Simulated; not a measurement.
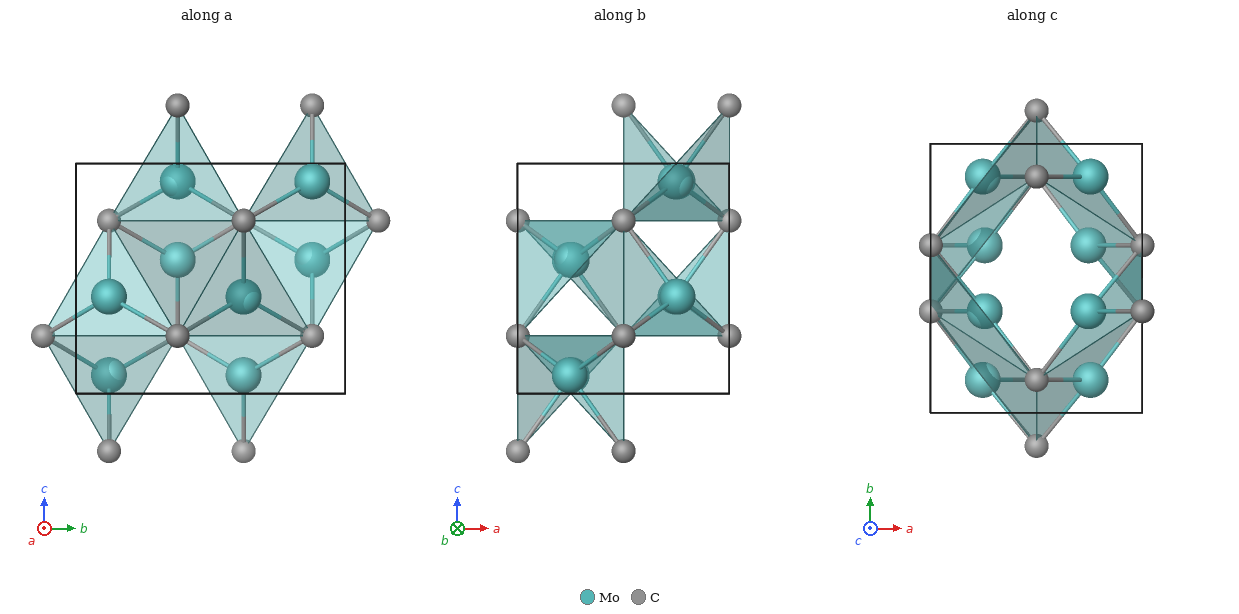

We look at a polyhedral model of the crystal along the a axis, along the b axis and along the c axis. The frame is the conventional unit cell; atoms at its boundary are shown with their periodic copies. Some neighbours outside the box are added.

Lattice: a = 4.735 Å, b = 6.025 Å, c = 5.158 Å, α = 90.00°, β = 90.00°, γ = 90.00°.

The composition is Mo2C.

Which of the 230 space groups is it?

Answer. Pbcn (No. 60), with Mo on 8d and C on 4c.

Describe the environment of the Mo atoms.

Answer. Three C at about 2.1 Å. Some metal-metal contacts may not be counted.

What kind of network do the bonds form?

Answer. The bonds build a three-dimensional framework.

Provenance: a structure as deposited in the Crystallography Open Database. The cell was then strained or its atoms displaced on purpose. The atoms were relaxed in a fixed cell with DFT, PBE, plane-wave PAW, scalar-relativistic.

At this level of theory the cell isn't at rest (compressed, at 6 GPa), so its distances can differ from those at equilibrium, the more so the softer the solid.

Time and hardware: the run behind this (12 atoms in its input) took 16 s of wall time on 4 threads of Intel Xeon 6975P-C (Granite Rapids), with a peak memory of 1.3 GiB. The host was shared with other jobs. The program was a development build.
